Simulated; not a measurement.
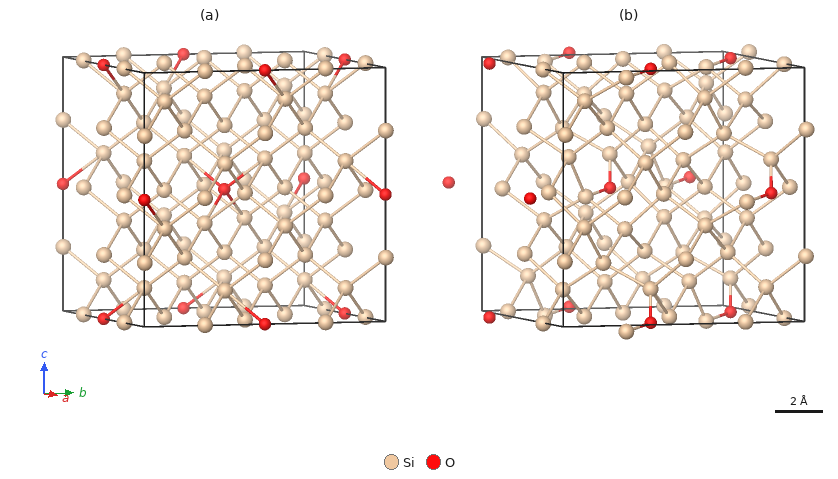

The structure of a defect cell of composition Si16O before (left) and after (right) a relaxation, at one scale.

Style: ball-and-stick. Shown: the conventional cell (4 times the calculation's cell) (origin shifted), from a free direction. Lengths and directions refer to the drawn axes.

It is an interstitial O in diamond Si. The run was meant to prepare an end point of a later path (interstitial hop) calculation, from a guessed geometry; whether the relaxed structure still is that end point isn't judged here.

Method: DFT PBE, scalar-relativistic, plane waves, PAW. Set-up: plane-wave cutoff 420 eV; k-point mesh 2 × 2 × 2; occupations fermi dirac; smearing width 0.05 eV; collinear spin; atoms relaxed in a fixed cell; force threshold 0.03 eV/Å; at most 60 steps.

What changed between the two?

The O atom moves most: 1.43 Å along [−1 −2 0]. By element the largest moves are O 1.43 Å, Si 0.38 Å. The cell doesn't change. Near-neighbour distances that change, for instance: O–Si 2.366 → 3.541 Å, O–Si 2.694 → 1.663 Å, O–Si 2.361 → 3.075 Å, O–Si 2.357 → 1.663 Å. New near contacts form: O–Si (2.69 → 1.66 Å). Bond angles that change, for instance: Si–Si–Si 109.5° → 92.4°, Si–Si–Si 109.5° → 121.5°, Si–Si–Si 109.5° → 118.5°. Over 19 accepted moves (20 points after the start) the energy falls by 3.458 eV per cell of the calculation. The largest force component goes from 0.39 to 0.012 eV/Å. The line search rejected the trial step at point 4 of the run, counted from 0. The program noted that the starting moments weren't kept.

Limits of the set-up: the periodic images lie only 7.7 Å apart, so the values are limited by the cell's size.

The PBE relaxation behind this (17 atoms in its input) took 98 s (wall time) on 2 threads of AMD EPYC 9R45 (Zen 5). Launch command: `dft run input.yaml --threads 2 --pin off --max-ram 5120MiB --backend cpu --events-out ev --progress --plain --runs-dir out`. The host was shared, and the program was a development build.
